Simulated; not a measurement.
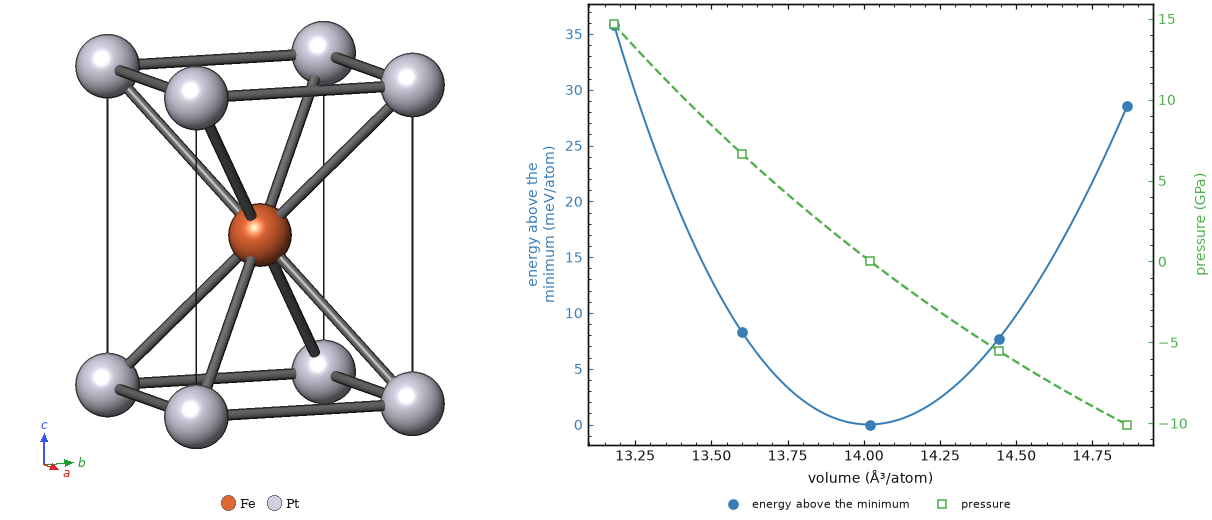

Caption: Energy above the minimum and pressure against volume for FePt, space group P4/mmm (No. 123) (cell built by us, not taken from a database). The conventional cell is drawn beside the plot.

A third-order Birch–Murnaghan fit gives V0 = 14.02 Å³/atom, B0 = 202 GPa and B′ = 5.4. The energy above the minimum is 35.8 meV/atom at volume 13.180 Å³/atom and 28.5 meV/atom at 14.863 Å³/atom; the lowest computed point is at volume 14.022 Å³/atom (0.0 meV/atom), and no other minimum shows. The pressure falls from 14.66 GPa at volume 13.180 Å³/atom to −10.08 GPa at 14.863 Å³/atom, and changes sign near 14.02 Å³/atom. The solid is metallic at every point.

Method: third-order Birch-Murnaghan fit to density functional energies at scaled volumes of the given relaxed cell, shape and atoms relaxed at each volume (as far as symmetry leaves them free); energies count from the fitted minimum; plane waves with PAW datasets, Γ-centred k mesh. Level: PBE, collinear spin. The state reached is ferromagnetic.

```json
{"setting": "wave cutoff", "value": "420 eV"}
{"setting": "k mesh", "value": "20×20×14"}
{"setting": "occupations", "value": "Gaussian"}
{"setting": "smearing width", "value": "0.1 eV"}
```

Cell as given: a = 2.729 Å, b = 2.729 Å, c = 3.765 Å, α = 90.00°, β = 90.00°, γ = 90.00°; 2 atoms.

Wall time of the runs with 2 atoms in the input, where recorded: PBE fixed-volume relaxation (4 runs), 3 to 5.1 min each; PBE cell relaxation, 7.8 min. They ran on one thread of Intel Xeon at 2.5 GHz (Skylake/Cascade Lake). The times give a sense of scale, and aren't a controlled comparison. The hosts were shared with other jobs. The program was a development build.
